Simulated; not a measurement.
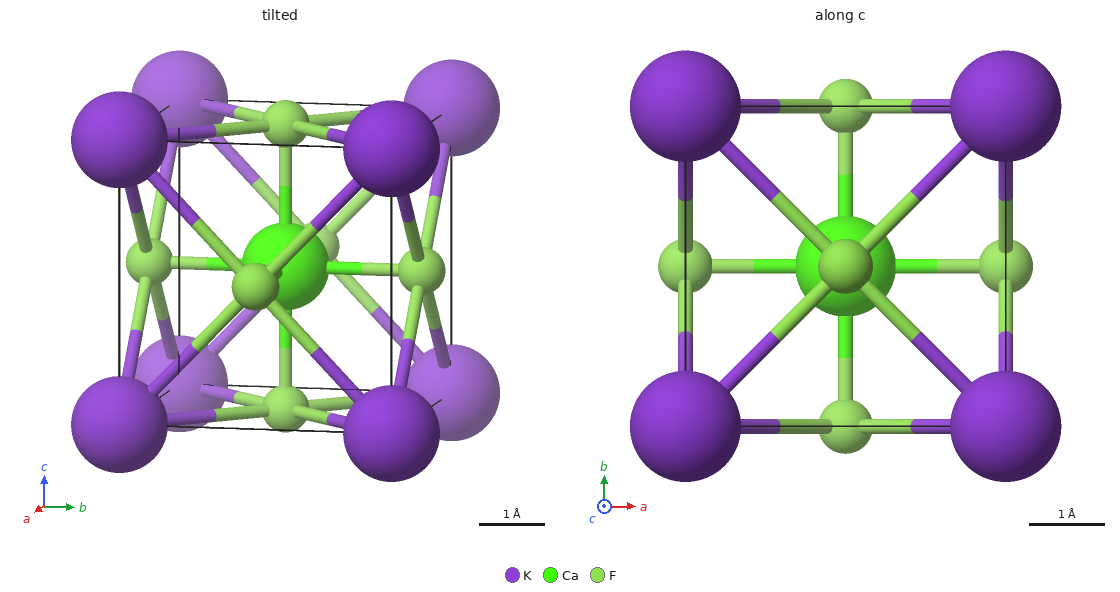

Ball-and-stick representation of a periodic structure, projected slightly off an axis and along the c axis. One conventional unit cell is framed, with atoms on its boundary repeated.

KCaF3, space group P4/mmm (No. 123), a = 4.306 Å, b = 4.306 Å, c = 4.452 Å, α = 90.00°, β = 90.00°, γ = 90.00°. The initial geometry was a structure type filled with these elements by a generator (whether the compound takes this form wasn't checked). The cell was then strained or its atoms displaced on purpose. It was run through an electronic-structure code as a DFT input.

This one geometry was computed with an electronic-structure code (DFT, plane waves, PAW) at three levels of theory: PBE, r2SCAN and HSE06. It was relaxed with r2SCAN and then strained.

### Which level gives the highest pressure at this volume, and what does that say about its equilibrium volume?

Highest: PBE (5.0 GPa), which points to the largest equilibrium volume. Lowest, with the smallest volume: r2SCAN (2.7 GPa). Levels within 0.5 GPa of each other can't be told apart.

### How does the band gap change with the level of theory?

PBE: a gap of 6.55 eV, indirect; r2SCAN: a gap of 7.34 eV, indirect; HSE06: a gap of 8.59 eV, indirect.

### Collect the results in a table.

| level | cutoff (eV) | k-mesh of the run's cell | gap (eV) | pressure (GPa) |
| --- | --- | --- | --- | --- |
| PBE | 420 | 6×6×6 | 6.55 | 5.0 |
| r2SCAN | 500 | 6×6×6 | 7.34 | 2.7 |
| HSE06 | 420 | 4×4×4 | 8.59 | 3.7 |

Gaps are taken on the k-mesh, the band path or extra points of each run.

Wall-clock times with 5 atoms in the input: PBE single point, 2.7 s; r2SCAN single point, 7.5 s; HSE06 single point, 42 s. They ran on 2 threads (processor not recorded). This isn't a like-for-like benchmark. The program was a development build.
